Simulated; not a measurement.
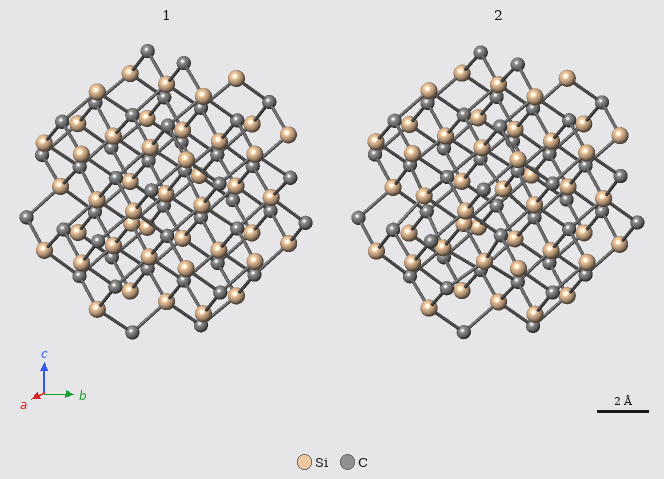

Two geometries of a defect cell of composition Si33C31 (cell charge −1), drawn at one scale. One is the start of a relaxation, the other its converged end. The picture is a ball-and-stick view of the atoms within 5.8 Å of the atom that moves most (axes of the cell of the calculation (origin shifted)), seen slightly off an axis.

Method: DFT, PBEsol, PAW, plane waves. (plane-wave cutoff 420 eV; k-point mesh 1 × 1 × 1; mesh shifted by (0.25, 0.25, 0.25); collinear spin; atoms relaxed in a fixed cell; force threshold 0.03 eV/Å; at most 80 steps)

Q: Which one is relaxed?

A: Structure 2 is the relaxed one. Over 5 geometry steps the energy falls by 6.302 eV per cell of the calculation. Largest force component: 7.6 eV/Å at the start, 0.0094 eV/Å at the end. The largest moves, 0.31 Å, are those of Si atoms. Largest moves by element: Si 0.31 Å, C 0.11 Å. The cell stays as it was. Some distances before and after: Si–Si 3.034 → 3.523 Å, Si–Si 3.059 → 3.526 Å, Si–Si 3.087 → 3.523 Å, Si–Si 1.844 → 2.158 Å. Bond angles that change, for instance: Si–C–Si 111.4° → 101.5°, Si–Si–C 111.9° → 102.6°, Si–Si–C 111.1° → 102.9°.

Limits of the set-up: the cell is charged, on a uniform background, and energies carry no finite-size correction.

Time and hardware: the PBEsol relaxation behind this (64 atoms in its input) needed 39 s (wall time) on 7 threads of Arm Neoverse V2. Launch command: `dft run in.yaml --threads 7 --pin off --max-ram 13300MiB --runs-dir r --events-out ev --progress --plain`. The host was shared, and the program was a development build.
